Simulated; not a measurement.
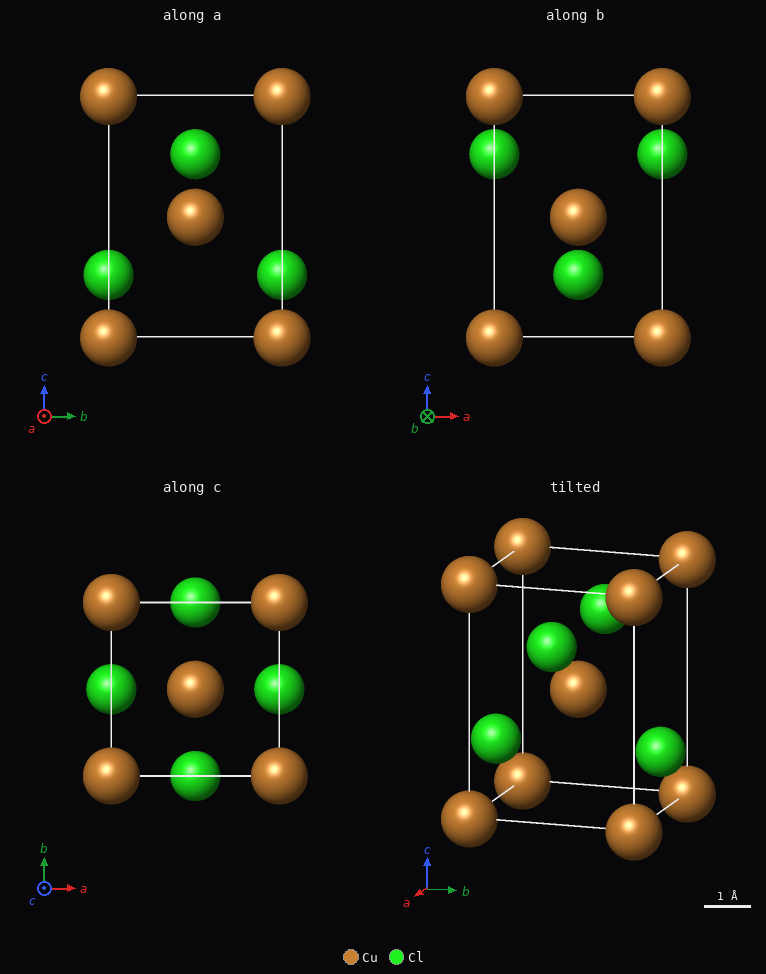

We look at a spheres-only model of the crystal along the a axis, along the b axis, along the c axis and slightly off an axis. The outline marks the conventional unit cell.

Lattice parameters: a = 3.726 Å, b = 3.850 Å, c = 5.358 Å, α = 90.00°, β = 90.00°, γ = 90.00°. Put a along x and b in the xy plane.

Question: Give the structure in the form of a POSCAR file, with free fractional coordinates to two decimals.

Answer:
```
Cu Cl
1.0
     3.726    0.000    0.000
     0.000    3.850    0.000
     0.000    0.000    5.358
Cu Cl
2 2
Direct
  0.50 0.50 0.49
  0.00 0.00 0.99
  0.00 0.50 0.76
  0.50 0.00 0.26
```

The structure was taken from a structure type filled with these elements by a generator (whether the compound takes this form wasn't checked). The cell was then strained or its atoms displaced on purpose. A calculation with the program used it as input.

Run time: the PBE single point behind this (2 atoms in its input) took 1.8 s of wall time on 4 threads (processor not recorded). The program was a development build.
